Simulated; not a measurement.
# Conductance against length: (CH2)3 chain with nitrile ends, between Au (111) faces with adatoms, and longer members, part 4 of 5

Wanted: G and thermopower along the series, and a fit against length.

DFT PBE, plane waves, PAW; relaxation of a junction, electrodes held but for their tips (the session's first sound run).

So far, conductance (G₀): step 3 (transmission between the leads, 60 atoms, molecule alkane …) 0.00136; step 6 (66 atoms, molecule alkane C5, nitrile ends, units 5) 3.7e-5.

### Step 8. Relaxing the junction, 72 atoms, molecule alkane C7, nitrile ends, units 7

This step: DFT PBE, plane waves, PAW; relaxation of a junction, electrodes held but for their tips.

System of this step: (CH2)7 chain with nitrile ends, between Au (111) faces with adatoms. The cell holds 72 atoms: 47 Au, 2 N, 9 C and 14 H. Cell: a = 8.825 Å, b = 8.825 Å, c = 29.626 Å, α = 90.0°, β = 90.0°, γ = 60.0°. Electrodes: Au (111) 3x3 face with an adatom; the apex atoms were set 15.552 Å apart; the free molecule is N#CCCCCCCCC#N. Regions: lower lead, 28 atoms (28 Au); bridge, 25 atoms (2 N, 9 C and 14 H); upper lead, 19 atoms (19 Au). The structure is stacked along c, and the current runs across the ab planes.

The bridge and the electrodes' tips relax, while 45 atoms stay at the lead's spacing, so that the ends still repeat as a lead.

Contents of input.yaml:

```yaml
crystal:
  lattice:
    - [8.8246926292, 0.0, 0.0]
    - [4.4123463146, 7.6424079975, 0.0]
    - [0.0, 0.0, 29.6259441408]
  atoms:
    - { symbol: Au, position: [0.833333333, 0.833333333, 0.0] }
    - { symbol: Au, position: [0.833333333, 0.166666667, 0.0] }
    - { symbol: Au, position: [0.833333333, 0.5, 0.0] }
    - { symbol: Au, position: [0.166666667, 0.833333333, 0.0] }
    - { symbol: Au, position: [0.166666667, 0.166666667, 0.0] }
    - { symbol: Au, position: [0.166666667, 0.5, 0.0] }
    - { symbol: Au, position: [0.5, 0.833333333, 0.0] }
    - { symbol: Au, position: [0.5, 0.166666667, 0.0] }
    - { symbol: Au, position: [0.5, 0.5, 0.0] }
    - { symbol: Au, position: [0.944444444, 0.944444444, 0.081070062] }
    - { symbol: Au, position: [0.944444444, 0.277777778, 0.081070062] }
    - { symbol: Au, position: [0.944444444, 0.611111111, 0.081070062] }
    - { symbol: Au, position: [0.277777778, 0.944444444, 0.081070062] }
    - { symbol: Au, position: [0.277777778, 0.277777778, 0.081070062] }
    - { symbol: Au, position: [0.277777778, 0.611111111, 0.081070062] }
    - { symbol: Au, position: [0.611111111, 0.944444444, 0.081070062] }
    - { symbol: Au, position: [0.611111111, 0.277777778, 0.081070062] }
    - { symbol: Au, position: [0.611111111, 0.611111111, 0.081070062] }
    - { symbol: Au, position: [0.055555556, 0.055555556, 0.162140123] }
    - { symbol: Au, position: [0.055555556, 0.388888889, 0.162140123] }
    - { symbol: Au, position: [0.055555556, 0.722222222, 0.162140123] }
    - { symbol: Au, position: [0.388888889, 0.055555556, 0.162140123] }
    - { symbol: Au, position: [0.388888889, 0.388888889, 0.162140123] }
    - { symbol: Au, position: [0.388888889, 0.722222222, 0.162140123] }
    - { symbol: Au, position: [0.722222222, 0.055555556, 0.162140123] }
    - { symbol: Au, position: [0.722222222, 0.388888889, 0.162140123] }
    - { symbol: Au, position: [0.722222222, 0.722222222, 0.162140123] }
    - { symbol: Au, position: [0.5, 0.5, 0.237535281] }
    - { symbol: "N", position: [0.357425457, 0.500003263, 0.299064381] }
    - { symbol: C, position: [0.282739774, 0.500004972, 0.33129554] }
    - { symbol: C, position: [0.188046601, 0.500007041, 0.372069958] }
    - { symbol: C, position: [0.285539836, 0.500007076, 0.414715815] }
    - { symbol: C, position: [0.187724282, 0.500007942, 0.457351492] }
    - { symbol: C, position: [0.285452535, 0.500007752, 0.499999985] }
    - { symbol: C, position: [0.187725409, 0.500005796, 0.542648489] }
    - { symbol: C, position: [0.285540852, 0.500005279, 0.585284154] }
    - { symbol: C, position: [0.188049919, 0.500000701, 0.627930014] }
    - { symbol: C, position: [0.282742165, 0.500000491, 0.668704431] }
    - { symbol: "N", position: [0.357427024, 0.500000322, 0.7009356] }
    - { symbol: H, position: [0.056565565, 0.615369414, 0.371844303] }
    - { symbol: H, position: [0.171925323, 0.384646224, 0.371844677] }
    - { symbol: H, position: [0.417416287, 0.384794159, 0.41479336] }
    - { symbol: H, position: [0.302204633, 0.615219224, 0.414793186] }
    - { symbol: H, position: [0.0561951, 0.615496585, 0.457345624] }
    - { symbol: H, position: [0.171682561, 0.384520005, 0.457345715] }
    - { symbol: H, position: [0.301516769, 0.615483787, 0.500000157] }
    - { symbol: H, position: [0.4169936, 0.384532907, 0.499999807] }
    - { symbol: H, position: [0.056195574, 0.615493476, 0.542654559] }
    - { symbol: H, position: [0.171685273, 0.384516911, 0.542654086] }
    - { symbol: H, position: [0.417418558, 0.384794267, 0.585206251] }
    - { symbol: H, position: [0.302202482, 0.615219337, 0.585207129] }
    - { symbol: H, position: [0.171932787, 0.384637398, 0.628155044] }
    - { symbol: H, position: [0.056567224, 0.615360591, 0.628155917] }
    - { symbol: Au, position: [0.5, 0.5, 0.762464719] }
    - { symbol: Au, position: [0.277777778, 0.277777778, 0.837859877] }
    - { symbol: Au, position: [0.277777778, 0.611111111, 0.837859877] }
    - { symbol: Au, position: [0.277777778, 0.944444444, 0.837859877] }
    - { symbol: Au, position: [0.611111111, 0.277777778, 0.837859877] }
    - { symbol: Au, position: [0.611111111, 0.611111111, 0.837859877] }
    - { symbol: Au, position: [0.611111111, 0.944444444, 0.837859877] }
    - { symbol: Au, position: [0.944444444, 0.277777778, 0.837859877] }
    - { symbol: Au, position: [0.944444444, 0.611111111, 0.837859877] }
    - { symbol: Au, position: [0.944444444, 0.944444444, 0.837859877] }
    - { symbol: Au, position: [0.388888889, 0.388888889, 0.918929938] }
    - { symbol: Au, position: [0.388888889, 0.722222222, 0.918929938] }
    - { symbol: Au, position: [0.388888889, 0.055555556, 0.918929938] }
    - { symbol: Au, position: [0.722222222, 0.388888889, 0.918929938] }
    - { symbol: Au, position: [0.722222222, 0.722222222, 0.918929938] }
    - { symbol: Au, position: [0.722222222, 0.055555556, 0.918929938] }
    - { symbol: Au, position: [0.055555556, 0.388888889, 0.918929938] }
    - { symbol: Au, position: [0.055555556, 0.722222222, 0.918929938] }
    - { symbol: Au, position: [0.055555556, 0.055555556, 0.918929938] }
kpoints:
  mp_grid: { grid: [2, 2, 1] }
scf:
  occupations: { method: fermi_dirac, width: 0.1 }
hamiltonian:
  xc: pbe
relax:
  constraints:
    - { sites: [0, 1, 2, 3, 4, 5, 6, 7, 8, 9, 10, 11, 12, 13, 14, 15, 16, 17, 18, 19, 20, 21, 22, 23, 24, 25, 26, 54, 55, 56, 57, 58, 59, 60, 61, 62, 63, 64, 65, 66, 67, 68, 69, 70, 71] }
  f_tol: 0.05
  max_steps: 35
```

Run with:

```bash
$ dft run input.yaml --threads 16 --pin off --max-ram 61440MiB --backend cuda --events-out ev --progress --plain --runs-dir out --max-vram 78GiB
```

Numbers of over 12 decimals in the logs are rounded to 6 here.

What it wrote:

```text
[...]
SCF 1 converged in 8 iterations: F = -621260.153527 eV  dr2 = 1.13e-5
[...]
SCF 2 converged in 7 iterations: F = -621260.270420 eV  dr2 = 1.09e-5
[...]
SCF 3 converged in 6 iterations: F = -621260.358350 eV  dr2 = 2.37e-5
[...]
SCF 4 converged in 6 iterations: F = -621260.415300 eV  dr2 = 6.02e-6
[...]
SCF 5 converged in 6 iterations: F = -621260.445302 eV  dr2 = 1.83e-5
[...]
- { symbol: H, position: [0.085137, 0.615066, 0.544754] }
    - { symbol: H, position: [0.200681, 0.384104, 0.544611] }
    - { symbol: H, position: [0.454489, 0.384180, 0.583609] }
    - { symbol: H, position: [0.339082, 0.614504, 0.583812] }
    - { symbol: H, position: [0.221753, 0.382913, 0.633447] }
    - { symbol: H, position: [0.106558, 0.614163, 0.633774] }
[...]
- { symbol: Au, position: [0.722222, 0.055556, 0.918930] }
    - { symbol: Au, position: [0.055556, 0.388889, 0.918930] }
    - { symbol: Au, position: [0.055556, 0.722222, 0.918930] }
    - { symbol: Au, position: [0.055556, 0.055556, 0.918930] }
[key lines of the parts left out:]
SCF converged after 8 iterations
```

Elapsed: 8.8 s, on 1 × NVIDIA GB200 with 16 threads of Arm Neoverse V2, shared host; peak memory 1.7 GiB; 26 s of CPU time.

Step by step:

```
step  energy less that of the first step (eV)  largest force component (eV/Å)
   1                                   0.0000                          0.6428
   2                                  -0.1169                          0.6644
   3                                  -0.2048                          0.3325
   4                                  -0.2618                          0.2928
   5                                  -0.2918                          0.0375
   6                                  -0.2918                          0.0363
   7                                  -0.2952                          0.0224
   8                                  -0.2965                          0.0176
```

The atoms that moved most (Å):

```
atom     dx      dy      dz  length
 N39  0.664  -0.028  -0.122   0.676
 N29  0.664   0.028   0.122   0.676
 C38  0.532  -0.021  -0.020   0.532
 C30  0.532   0.021   0.020   0.532
 H53  0.436  -0.009   0.166   0.467
 H41  0.436   0.009  -0.166   0.467
 H40  0.432   0.013  -0.157   0.460
 H52  0.432  -0.013   0.157   0.460
```

The largest force component on a free atom ends at 0.018 eV/Å, under the limit of 0.05. The apex atoms end 15.68 Å apart, and their nearest bridge atoms lie at 2.11 Å (Au–N) and 2.11 Å (Au–N).

### Step 9. Transmission, 72 atoms, molecule alkane C7, nitrile ends, units 7

This step: DFT PBE, plane waves, PAW; transmission of a junction between electrodes.

The transmission is computed for this geometry in the same way.

Contents of input.yaml:

```yaml
crystal:
  lattice:
    - [8.8246926292, 0.0, 0.0]
    - [4.4123463146, 7.6424079975, 0.0]
    - [0.0, 0.0, 29.6259441408]
  atoms:
    - { symbol: Au, position: [0.8333333335, 0.833333333, 0.0] }
    - { symbol: Au, position: [0.833333333, 0.166666667, 0.0] }
    - { symbol: Au, position: [0.833333333, 0.5, 0.0] }
    - { symbol: Au, position: [0.166666667, 0.833333333, 0.0] }
    - { symbol: Au, position: [0.1666666665, 0.166666667, 0.0] }
    - { symbol: Au, position: [0.166666667, 0.5, 0.0] }
    - { symbol: Au, position: [0.5, 0.833333333, 0.0] }
    - { symbol: Au, position: [0.5, 0.166666667, 0.0] }
    - { symbol: Au, position: [0.5, 0.5, 0.0] }
    - { symbol: Au, position: [0.9444444445, 0.944444444, 0.081070062] }
    - { symbol: Au, position: [0.944444444, 0.277777778, 0.081070062] }
    - { symbol: Au, position: [0.9444444445, 0.611111111, 0.081070062] }
    - { symbol: Au, position: [0.277777778, 0.944444444, 0.081070062] }
    - { symbol: Au, position: [0.277777778, 0.277777778, 0.081070062] }
    - { symbol: Au, position: [0.277777778, 0.611111111, 0.081070062] }
    - { symbol: Au, position: [0.6111111115, 0.944444444, 0.081070062] }
    - { symbol: Au, position: [0.611111111, 0.277777778, 0.081070062] }
    - { symbol: Au, position: [0.611111111, 0.611111111, 0.081070062] }
    - { symbol: Au, position: [0.0555555555, 0.055555556, 0.162140123] }
    - { symbol: Au, position: [0.0555555555, 0.388888889, 0.162140123] }
    - { symbol: Au, position: [0.055555556, 0.722222222, 0.162140123] }
    - { symbol: Au, position: [0.3888888885, 0.055555556, 0.162140123] }
    - { symbol: Au, position: [0.388888889, 0.388888889, 0.162140123] }
    - { symbol: Au, position: [0.388888889, 0.722222222, 0.162140123] }
    - { symbol: Au, position: [0.722222222, 0.055555556, 0.162140123] }
    - { symbol: Au, position: [0.722222222, 0.388888889, 0.162140123] }
    - { symbol: Au, position: [0.722222222, 0.722222222, 0.162140123] }
    - { symbol: Au, position: [0.5079596435, 0.4966285019, 0.2353710126] }
    - { symbol: "N", position: [0.4308145444, 0.5036724516, 0.3031826223] }
    - { symbol: C, position: [0.3416373171, 0.5027075651, 0.3319588122] }
    - { symbol: C, position: [0.2364100264, 0.5015807427, 0.3695323217] }
    - { symbol: C, position: [0.3213544847, 0.500783849, 0.4150571972] }
    - { symbol: C, position: [0.2173119395, 0.5003813329, 0.4562788863] }
    - { symbol: C, position: [0.309783387, 0.5, 0.5] }
    - { symbol: C, position: [0.2176932724, 0.4996186671, 0.5437211137] }
    - { symbol: C, position: [0.3221383338, 0.499216151, 0.5849428028] }
    - { symbol: C, position: [0.2379907691, 0.4984192573, 0.6304676783] }
    - { symbol: C, position: [0.3443448822, 0.4972924349, 0.6680411878] }
    - { symbol: "N", position: [0.4344869961, 0.4963275484, 0.6968173777] }
    - { symbol: H, position: [0.1046661785, 0.6170870301, 0.3665534947] }
    - { symbol: H, position: [0.2207215686, 0.3858368627, 0.366226367] }
    - { symbol: H, position: [0.4535858895, 0.3854963139, 0.4161875239] }
    - { symbol: H, position: [0.338669087, 0.6158201935, 0.416390681] }
    - { symbol: H, position: [0.084785226, 0.6158959476, 0.4553885409] }
    - { symbol: H, position: [0.2002038251, 0.3849336265, 0.4552460811] }
    - { symbol: H, position: [0.327761514, 0.6150379259, 0.5000762701] }
    - { symbol: H, position: [0.4427994399, 0.3849620741, 0.4999237299] }
    - { symbol: H, position: [0.0851374516, 0.6150663735, 0.5447539189] }
    - { symbol: H, position: [0.2006811735, 0.3841040524, 0.5446114591] }
    - { symbol: H, position: [0.4544892806, 0.3841798065, 0.583609319] }
    - { symbol: H, position: [0.3390822034, 0.6145036861, 0.5838124761] }
    - { symbol: H, position: [0.2217532086, 0.3829129699, 0.6334465053] }
    - { symbol: H, position: [0.1065584313, 0.6141631373, 0.633773633] }
    - { symbol: Au, position: [0.5045881454, 0.5033714981, 0.7646289874] }
    - { symbol: Au, position: [0.277777778, 0.277777778, 0.837859877] }
    - { symbol: Au, position: [0.277777778, 0.611111111, 0.837859877] }
    - { symbol: Au, position: [0.277777778, 0.944444444, 0.837859877] }
    - { symbol: Au, position: [0.611111111, 0.277777778, 0.837859877] }
    - { symbol: Au, position: [0.611111111, 0.611111111, 0.837859877] }
    - { symbol: Au, position: [0.6111111115, 0.944444444, 0.837859877] }
    - { symbol: Au, position: [0.944444444, 0.277777778, 0.837859877] }
    - { symbol: Au, position: [0.9444444445, 0.611111111, 0.837859877] }
    - { symbol: Au, position: [0.9444444445, 0.944444444, 0.837859877] }
    - { symbol: Au, position: [0.388888889, 0.388888889, 0.918929938] }
    - { symbol: Au, position: [0.388888889, 0.722222222, 0.918929938] }
    - { symbol: Au, position: [0.3888888885, 0.055555556, 0.918929938] }
    - { symbol: Au, position: [0.722222222, 0.388888889, 0.918929938] }
    - { symbol: Au, position: [0.722222222, 0.722222222, 0.918929938] }
    - { symbol: Au, position: [0.722222222, 0.055555556, 0.918929938] }
    - { symbol: Au, position: [0.0555555555, 0.388888889, 0.918929938] }
    - { symbol: Au, position: [0.055555556, 0.722222222, 0.918929938] }
    - { symbol: Au, position: [0.0555555555, 0.055555556, 0.918929938] }
kpoints:
  mp_grid: { grid: [4, 4, 1] }
scf:
  occupations: { method: fermi_dirac, width: 0.1 }
hamiltonian:
  xc: pbe
output:
  transmission: { leads: [[63, 8]], e_range: [-0.7, 0.7], de: 0.035, kmesh: [4, 4] }
  dos: { projected: true, e_range: [-5, 4] }
  write_potential: true
  write_density: true
  volumetric_format: npy
```

What it wrote:

```text
[...]
Crystal: 72 atoms, lattice volume = 1998.030 Å³
Basis set: ecut = 420 eV, 39093 PW (Γ)
Bands: 572, of which v1, the nominal top of the filled ones, is band 477 counted from 1 (476 counted from 0)
Symmetry: 2 space group operations
[...]
k-points: 7 of 16 (time reversal used)
[...]
transmission: 387 of 430 steps passed
[...]
SCF converged after 9 iterations
[...]
--- Transmission ---
  basis      : 595 plane waves across, 43 finite elements along
  points     : 10, standing for a mesh of 4 x 4
  on the GPU : 10 of these points
[...]
filled         : 46.6 meV under the level at which it is neutral
    channels       : 7.687500e0 a spin
[...]
junction   : crystal 0 to crystal 0, 0.50 to 27.73 Å
    transmission   : 4.869779e-6 a spin
[...]
resistance     : 1.7099e3 Ω µm² beyond half of each lead's own
```

It took 3.9 min on 1 × NVIDIA GB200 with 16 threads; peak memory 15 GiB; 27 min of CPU time.

The transmission, one spin by energy, zero at the Fermi level:

```
energy (eV)  transmission, one spin
     -0.700                  1.4e-6
     -0.595                  1.6e-6
     -0.490                  1.9e-6
     -0.385                  2.2e-6
     -0.315                  2.3e-6
     -0.210                  3.2e-6
     -0.105                  4.0e-6
      0.000                  4.9e-6
      0.105                  6.6e-6
      0.210                  8.9e-6
      0.315                  1.0e-5
      0.385                  1.1e-5
      0.490                  1.5e-5
      0.595                  2.2e-5
      0.700                  3.5e-5
```

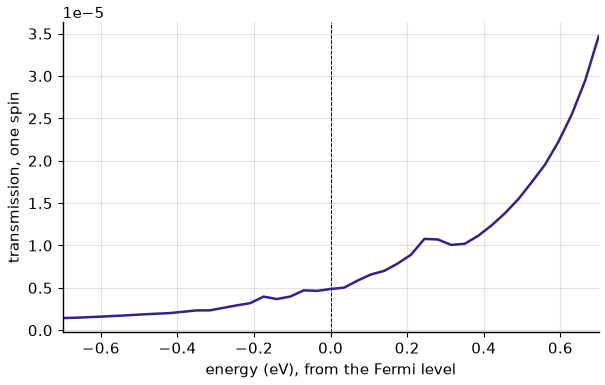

Transmission, one spin, plotted against energy.

The conductance is 5.1e-6 G₀. The conductance is 0.14 times that of the last run that gave one. The lead's Hamiltonian steps by 41.6 meV, which the program calls too much for a lead. The largest term of the program's error estimate is over 1000 %, from band edges of the leads and from resonances.

### Step 10. Comparing the runs

Times are for 1 × NVIDIA GB200 with 16 threads of Arm Neoverse V2, shared host. Results by setting:

```
no.                 molecule  units  transmission at the Fermi level  step of the lead's Hamiltonian (meV)  conductance per area (S/m²)  conductance (G₀)  added resistance times area (Ω um²)     time  memory (GiB)
  1  alkane C3, nitrile ends      3                         0.001301                                  43.2                      1.56e11          0.001360                                6.399  3.5 min            15
  2  alkane C5, nitrile ends      5                          3.58e-5                                  42.5                       4.28e9           3.73e-5                                233.6  3.6 min            15
  3  alkane C7, nitrile ends      7                          4.87e-6                                  41.6                       5.85e8           5.09e-6                                 1710  3.9 min            15
```

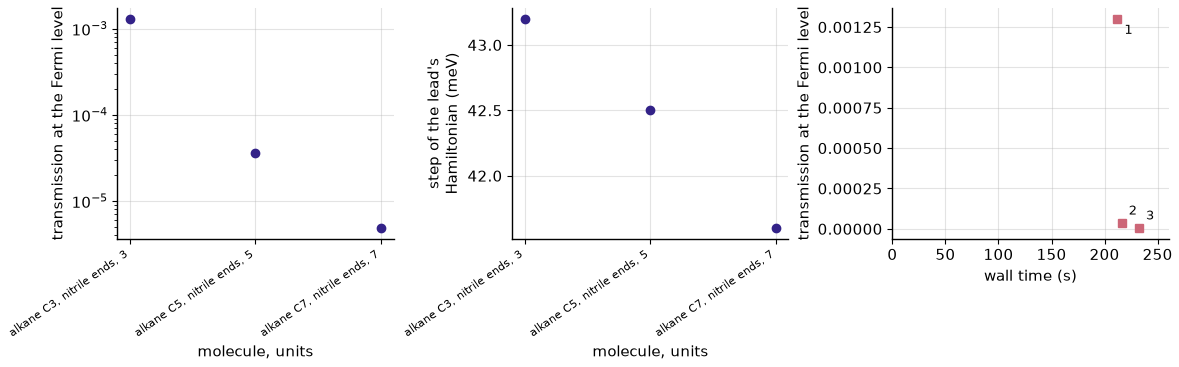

The series as plots; the last panel sets the first result against cost, with the runs numbered as in the table.

(Continued in part 5 of 5.)

[Logs are printed without paths, hosts, clocks, repeated set-up lines and the standing remarks that a program may print on its own settings, such as how far it seeks lower states.]

[Hosts, paths, dates, database ids (printed as entryN), source tags and the programs' standing remarks are cut or masked in the printed files.]
